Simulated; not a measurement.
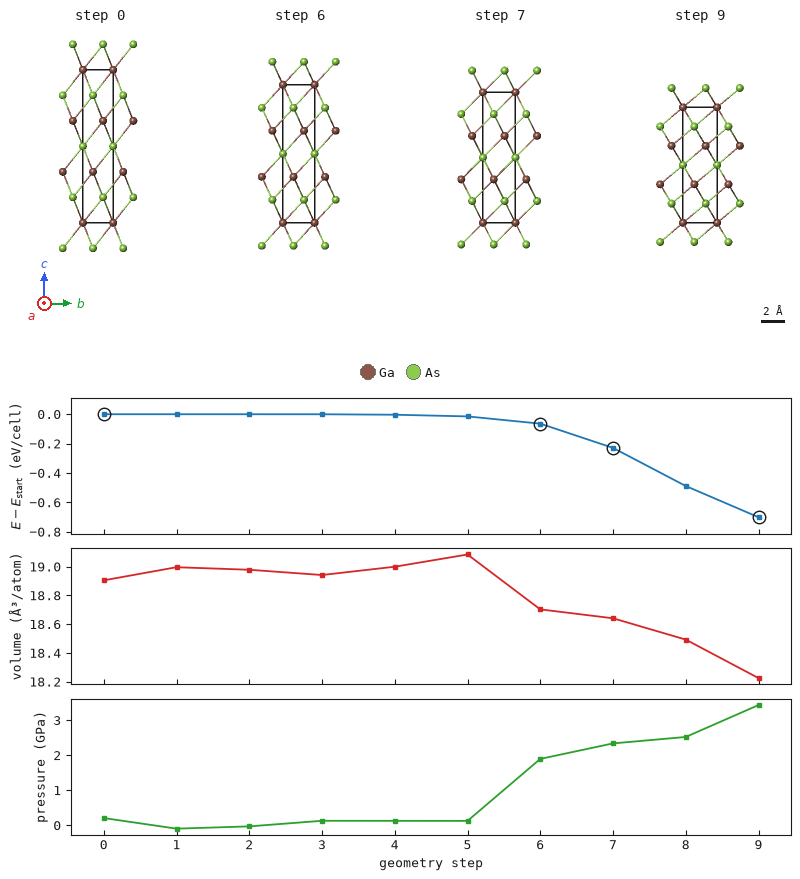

Frames of a relaxation of solid GaAs (built on the CuPt (L1 type), marked on the history of the run. A ball-and-stick model of the conventional cell (3 times the calculation's cell), seen along the a axis. Lengths and directions refer to the drawn axes.

Case: CuPt (L1_1) type (R-3m, No. 166).

Computed with DFT r2SCAN, scalar-relativistic, plane waves, PAW. (plane-wave cutoff 500 eV; k-point mesh 24 × 24 × 24; occupations gaussian; smearing width 0.1 eV; no spin polarisation; cell and atoms relaxed; force threshold 0.01 eV/Å; at most 80 steps)

What happens along the run?

Answer. The run was cut off at its time limit before it had confirmed the relaxation, so the last structure need not be the relaxed one. Over 9 geometry steps the energy falls by 0.700 eV per cell of the calculation. All forces vanish by symmetry, so only the cell relaxes. The pressure goes from 0.21 to 3.43 GPa. The atoms keep their places relative to the cell (all moves are under 0.005 Å). Cell: a = b 3.103 → 3.506 Å (+13.0 %), c 13.603 → 10.273 Å (−24.5 %). Volume −3.6 %. Among the contacts that change: As–As 3.103 → 3.506 Å, As–Ga 2.890 → 2.651 Å. Bond angles that change, for instance: As–Ga–As 115.0° → 97.2°, Ga–As–Ga 115.0° → 97.2°, Ga–As–Ga 65.0° → 82.8°. The space group stays R-3m (No. 166). From step 0 to 6: volume −1.1 %, energy −64.0 meV per cell of the calculation. From step 6 to 7: volume −0.3 %, energy −0.165 eV per cell of the calculation. From step 7 to 9: volume −2.2 %, energy −0.471 eV per cell of the calculation.

```tsv
step	E − E(0), meV/atom	pressure, GPa	volume, Å³/atom
0	0.00	0.21	18.905
1	-0.02	-0.09	18.996
2	-0.04	-0.03	18.979
3	-0.12	0.13	18.942
4	-1.70	0.13	19.000
5	-7.40	0.13	19.085
6	-32.02	1.90	18.703
7	-114.46	2.34	18.641
8	-244.04	2.52	18.493
9	-350.17	3.43	18.226
```

A run of the r2SCAN cell relaxation behind this (2 atoms in its input) was stopped at its time limit after 17 min of wall time on one thread of Arm Neoverse V2, with a peak memory of 1.3 GiB. Launch command: `dft run input.yaml --threads 1 --pin off --max-ram 3072MiB --backend cpu --events-out ev --progress --plain --runs-dir out`. The host was shared with other jobs. The program was a development build.
